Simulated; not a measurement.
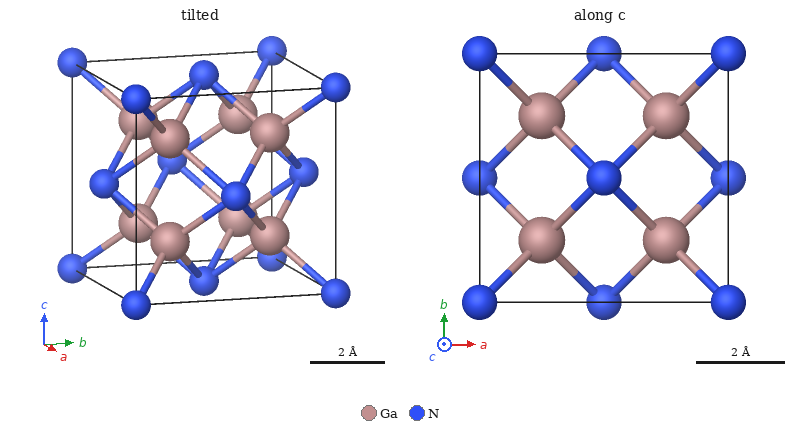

View slightly off an axis and along the c axis, drawn as a ball-and-stick model. The wireframe shows the conventional unit cell. Cell: a = 5.70 Å, b = 5.70 Å, c = 5.70 Å, α = 90.00°, β = 90.00°, γ = 90.00°.

The starting point was a random cell made by a generator, so it need not be a real form of the compound. Earlier steps of the study may have refined or changed the cell and positions. A calculation with the program used it as input.

**What can be read from this drawing?**

This is Ga₂N. The atoms follow space group Fm-3m (No. 225); the Bravais lattice is face-centred cubic. In terms of structure types, this is antifluorite. In the cell are 8 Ga, 4 N, which makes 4 formula units. Numbers of contacts at bonding distance: Ga 4 and N 8.

Level of theory and settings: DFT PBE, scalar-relativistic, plane waves, PAW, a kinetic-energy cutoff of 420 eV, k-points about 0.14 Å⁻¹ apart, Gaussian smearing of 0.1 eV, no spin polarisation.

**Does it come out as a metal, or with a gap?**

No gap: in this calculation bands cross the Fermi level.

**List the Bader charges.**

Ga +0.57 e; N -1.14 e.

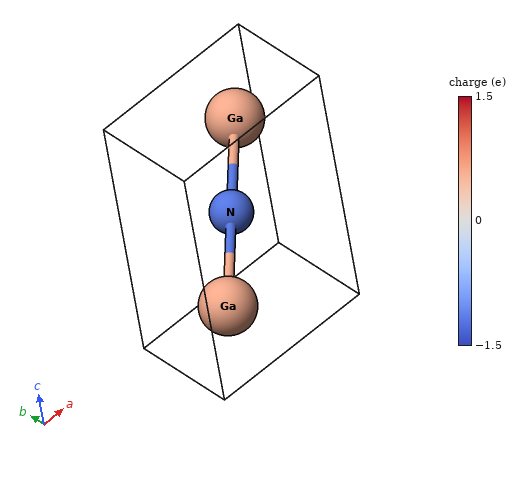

The atoms coloured by those charges. The run's cell of 3 atoms is drawn, so axes and origin can differ from the first picture.

**Does this geometry sit at a stationary point of the energy?**

Yes. All forces vanish to within 0.01 eV/Å. The pressure is 0.0 GPa, close to zero.

The PBE single point behind this (3 atoms in its input) took 27 s on one thread of Arm Neoverse V1, with a peak memory of 0.37 GiB. Launch command: `dft run input.yaml --threads 1 --pin off --max-ram 2560MiB --backend cpu --events-out ev --progress --plain --runs-dir out`. The host was shared, and the program was a development build.
